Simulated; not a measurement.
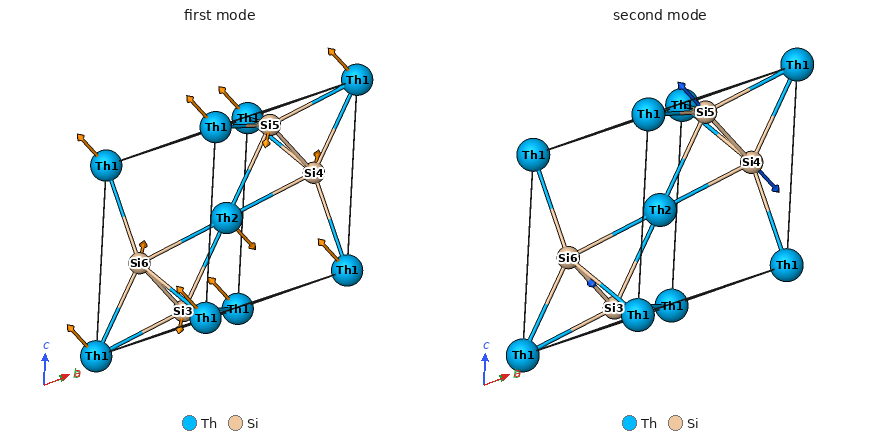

The system is ThSi2 (P6/mmm, No. 191; 6 atoms in the cell); the picture shows the reference structure; its two panels give the patterns of the first and the second mode as arrows. The energy is mapped over two normal modes frozen in (zone-centre modes of the 6-atom cell of this scan, which folds in the wave vector (0, 1/2, 1/2) of the primitive cell). First axis: amplitude of mode 4 (82 cm⁻¹), largest displacement. Second axis: amplitude of mode 15 (362 cm⁻¹), largest displacement. Nothing is relaxed (the cell and all other modes fixed). The grid has 11 × 11 points; 36 points were computed and 85 follow by symmetry. Points are written as (first, second). All energies are given in meV per cell relative to the lowest grid point. Method: DFT PBEsol, scalar-relativistic, plane waves, PAW. Settings: cutoff 420 eV, k-mesh 12×12×12, gaussian smearing 0.15 eV, no spin polarisation.

Its coordinates:

```xyz
6
Lattice="4.0926 0.0000 0.0000 2.0463 -3.5443 -4.1174 2.0463 3.5443 -4.1174" Properties=species:S:1:pos:R:3 pbc="T T T"
Th    6.1389   -3.5443   -4.1174
Th    4.0926    0.0000   -4.1174
Si    2.0463   -1.1814   -2.0587
Si    6.1389   -1.1814   -6.1761
Si    6.1389    1.1814   -6.1761
Si    2.0463    1.1814   -2.0587
```

The input of one point:

```yaml
crystal:
  lattice:
    - [4.0926264803, 0.0, 0.0]
    - [2.0463132401, -3.5443185001, -4.1174272388]
    - [2.0463132402, 3.5443185001, -4.1174272388]
  atoms:
    - { symbol: Th, position: [1.0, 1.0, 0.0] }
    - { symbol: Th, position: [0.5, 0.5, 0.5] }
    - { symbol: Si, position: [0.25, 0.4166666667, 0.0833333333] }
    - { symbol: Si, position: [0.75, 0.9166666667, 0.5833333333] }
    - { symbol: Si, position: [0.75, 0.5833333333, 0.9166666667] }
    - { symbol: Si, position: [0.25, 0.0833333333, 0.4166666667] }
basis:
  ecutwfc: 420
kpoints:
  mp_grid: { grid: [12, 12, 12] }
hamiltonian:
  xc: pbesol
scf:
  occupations: { method: gaussian, width: 0.15 }
output:
  forces: true
  stress: true
  eigenvalues: true
  write_density: true
  write_potential: true
  elf: true
  volumetric_format: npy
```

Range: amplitude of mode 4 (82 cm⁻¹), largest displacement from −0.121 to 0.121 Å; amplitude of mode 15 (362 cm⁻¹), largest displacement from −0.091 to 0.091 Å.

**Predict the map.**

The lowest grid point is at (0.000 Å, 0.000 Å). It is the only kind of minimum in the scanned range. The highest grid point, (−0.121 Å, −0.091 Å), lies 322 meV above the lowest.

| second ↓, first → | −0.121 | −0.097 | −0.073 | −0.048 | −0.024 | 0.000 | 0.024 | 0.048 | 0.073 | 0.097 | 0.121 |
| --- | --- | --- | --- | --- | --- | --- | --- | --- | --- | --- | --- |
| 0.091 | 322 | 291 | 267 | 250 | 240 | 236 | 240 | 250 | 267 | 291 | 322 |
| 0.073 | 236 | 205 | 180 | 163 | 152 | 149 | 152 | 163 | 180 | 205 | 236 |
| 0.055 | 172 | 139 | 115 | 97 | 86 | 83 | 86 | 97 | 115 | 139 | 172 |
| 0.036 | 126 | 94 | 69 | 51 | 40 | 36 | 40 | 51 | 69 | 94 | 126 |
| 0.018 | 100 | 67 | 42 | 23 | 13 | 9 | 13 | 23 | 42 | 67 | 100 |
| 0.000 | 91 | 58 | 33 | 14 | 4 | 0 | 4 | 14 | 33 | 58 | 91 |
| −0.018 | 100 | 67 | 42 | 23 | 13 | 9 | 13 | 23 | 42 | 67 | 100 |
| −0.036 | 126 | 94 | 69 | 51 | 40 | 36 | 40 | 51 | 69 | 94 | 126 |
| −0.055 | 172 | 139 | 115 | 97 | 86 | 83 | 86 | 97 | 115 | 139 | 172 |
| −0.073 | 236 | 205 | 180 | 163 | 152 | 149 | 152 | 163 | 180 | 205 | 236 |
| −0.091 | 322 | 291 | 267 | 250 | 240 | 236 | 240 | 250 | 267 | 291 | 322 |

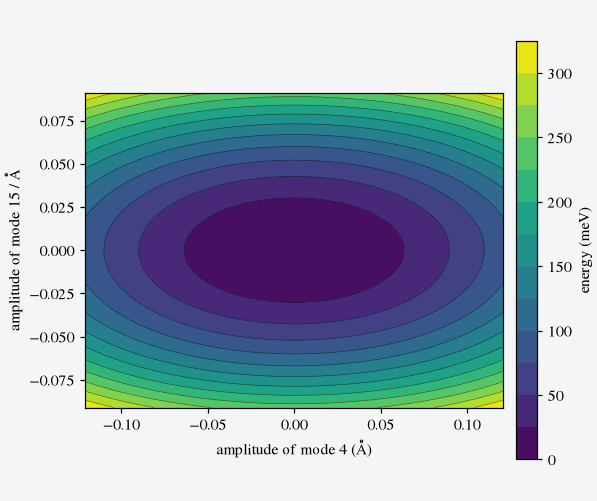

Drawn: filled contours. Between grid points the surface is interpolated.

Time for the 36 points that were run: 12 min on 4 threads of Arm Neoverse V2 (shared host).
